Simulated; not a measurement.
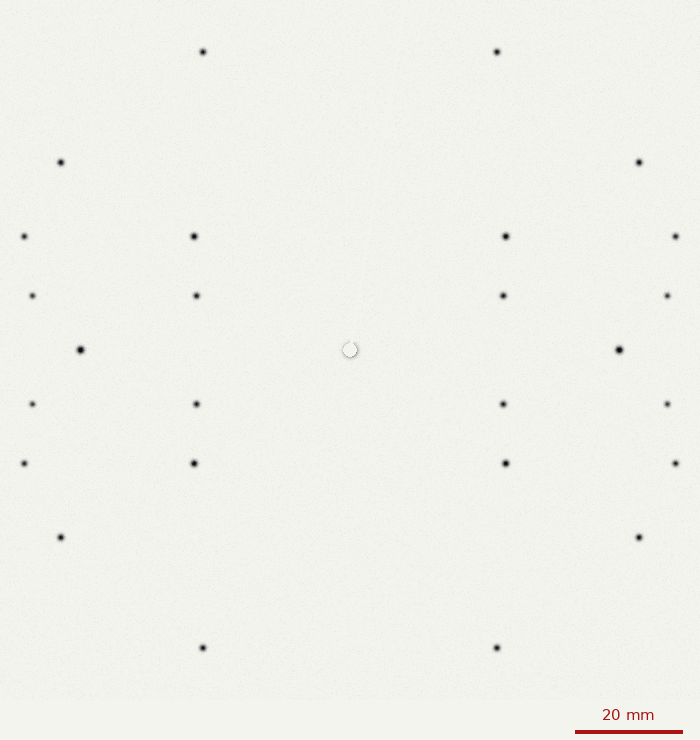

Simulated X-ray rotation photograph: Cu Kα radiation (λ = 1.5418 Å), cylindrical film of radius 57.3 mm unrolled, rotation axis vertical and normal to the beam, kinematic intensities without Lorentz or polarisation factors, the film spanning ±63° about the beam; spots down to d = 1.47 Å.

What lattice repeat along the rotation axis do the layer lines give?

The first layer line lies 10.2 mm from the equator, so tan ν = 0.178, sin ν = 0.175 and the period is λ/sin ν = 8.82 Å. Further lines follow at 21.4, 35.3, 56.1 mm.

The crystal is LaO, space group Fm-3m (No. 225), a = 5.09 Å. Structure: the end point of a relaxation (final pressure about 5 GPa) with DFT, PAW plane waves, r2scan; the starting structure was generated, so it need not be a known form of this composition.

About which axis was it rotated?

About [111] (or an equivalent direction), whose length in the conventional cell is 8.817 Å.

The run behind this (2 atoms in its input) took 15 s of wall time on 2 threads of Intel Xeon Platinum 8375C (Ice Lake). Launch command: `dft run input.yaml --threads 2 --pin off --max-ram 3584MiB --backend cpu --events-out ev --progress --plain --runs-dir out`. The host was shared, and the program was a development build.
